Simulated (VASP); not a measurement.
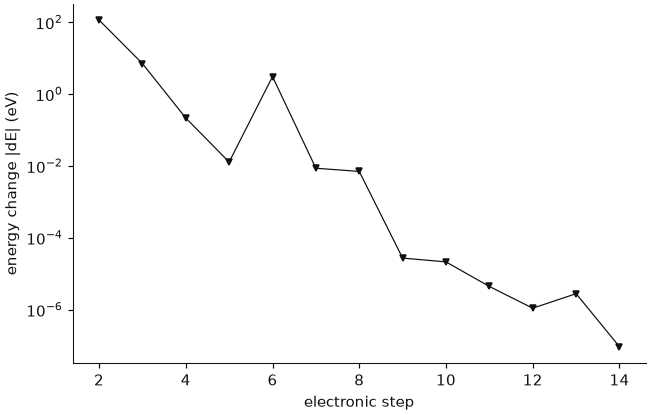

The plot shows the electronic steps of a calculation: energy change |dE|.

System: InSb (I-4m2, 2 atoms in the cell).
Method: VASP, DFT, r2SCAN, plane waves, PAW; cutoff 520 eV, 6×6×6 k-mesh, Fermi–Dirac smearing of 0.02 eV.

### Was self-consistency reached?

The run converged; it took 14 steps. The energy change falls unevenly and jumps up by a factor of two or more twice on the way down, most sharply at step 6 (by a factor of about 200). The jump at step 6 comes where the charge density, held fixed for the first 5 steps, starts to be updated.

The r2SCAN single point behind this (2 atoms in its input) took 95 s (wall time) on one MPI rank of Intel Xeon Platinum 8488C. Launch command: `mpirun -np 1 vasp_std`. The host was shared with other jobs.
